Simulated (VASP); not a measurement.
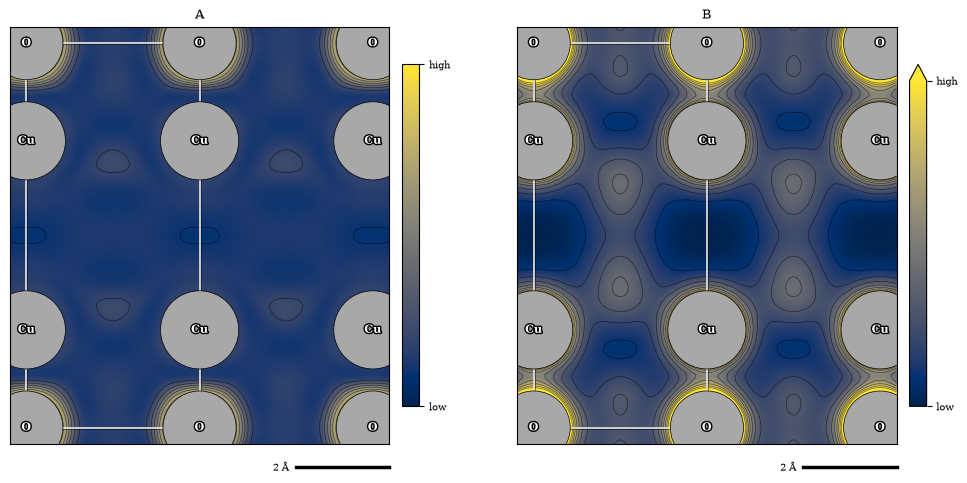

Cu2O: 2 fields on the (010) plane of the conventional cell, with unlabelled colour scales. Grey discs cover the atomic cores.

Space group R-3m; started from the antifluorite prototype, which need not be the ambient phase; changed on purpose from its base cell (epitaxial 111 strain +3.0%); computed pressure about 8 GPa in this cell.

All numbers below come from DFT, PBE, plane waves, PAW in VASP 6.6.1.

```cif
data_structure
_symmetry_space_group_name_H-M 'P 1'
_symmetry_Int_Tables_number 1
_cell_length_a 3.7094
_cell_length_b 3.7094
_cell_length_c 8.2294
_cell_angle_alpha 90.000
_cell_angle_beta 90.000
_cell_angle_gamma 120.000
_cell_volume 98.06
loop_
_atom_site_label
_atom_site_type_symbol
_atom_site_fract_x
_atom_site_fract_y
_atom_site_fract_z
_atom_site_occupancy
O1 O 0.00000 0.00000 0.00000 1
O2 O 0.66667 0.33333 0.33333 1
O3 O 0.33333 0.66667 0.66667 1
Cu1 Cu 0.00000 0.00000 0.25410 1
Cu2 Cu 0.66667 0.33333 0.58744 1
Cu3 Cu 0.33333 0.66667 0.92077 1
Cu4 Cu 0.66667 0.33333 0.07923 1
Cu5 Cu 0.33333 0.66667 0.41256 1
Cu6 Cu 0.00000 0.00000 0.74590 1
```

### Match the panels to the quantities (electron localisation function and valence pseudo-density).

Panel A: electron localisation function. Panel B: valence pseudo-density. From the grid: Cu–O (2.09 Å): the density is about 0.44 e/Å³ at the midpoint; the ELF peaks at about 0.80 in the valence shell of O, 0.6 Å from its nucleus, and is about 0.15 at the midpoint (no localised pair shows between them).

Run time: the PBE single point behind this (3 atoms in its input) took 44 s of wall time on one MPI rank of Intel Xeon Platinum 8488C. Launch command: `mpirun -np 1 vasp_std`. The host was shared with other jobs, which can slow a run.
